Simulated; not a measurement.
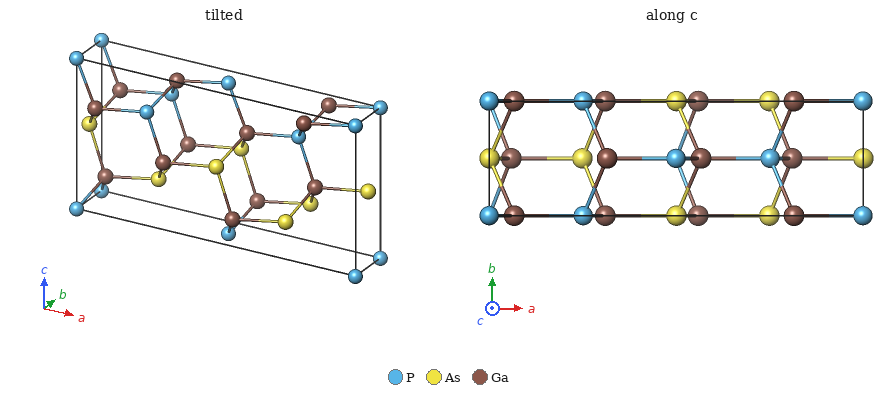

We look at a ball-and-stick model of the crystal slightly off an axis and along the c axis. The frame is the conventional unit cell; atoms at its boundary are shown with their periodic copies.

Ga$_{2}$AsP, space group Cm (No. 8), a = 13.03 Å, b = 3.93 Å, c = 6.81 Å, α = 90.00°, β = 100.05°, γ = 90.00°.

The calculation used DFT, PBE with spin-orbit coupling, plane waves, PAW, with a plane-wave cutoff of 420 eV, k-points about 0.23 Å⁻¹ apart, Fermi-Dirac smearing of 0.02 eV, no moments seeded, so the run stays non-magnetic, spinor wavefunctions.

Question: Is it conducting or gapped at this level?

Answer: A semiconductor at this level, with a gap of 1.03 eV, direct.

Question: What is the pressure at this volume?

Answer: The computed pressure is 2.6 GPa (compressed: it would expand).

It goes back to a structure type filled with these elements by a generator (whether the compound takes this form wasn't checked). Earlier steps of the study, as a rule a relaxation of our own, may have changed the cell and positions, so they can lie some per cent off the listed ones. It went into a calculation with the program.

Run time: the run behind this (8 atoms in its input) needed 3.4 min (wall time) on 4 threads of Arm Neoverse V2, with a peak memory of 3.1 GiB. Command: `dft run input.yaml --threads 4 --pin off --max-ram 6451MiB --backend cpu --events-out ev --progress --plain --runs-dir out`. The host was shared, so the time is rough. The program was a development build.
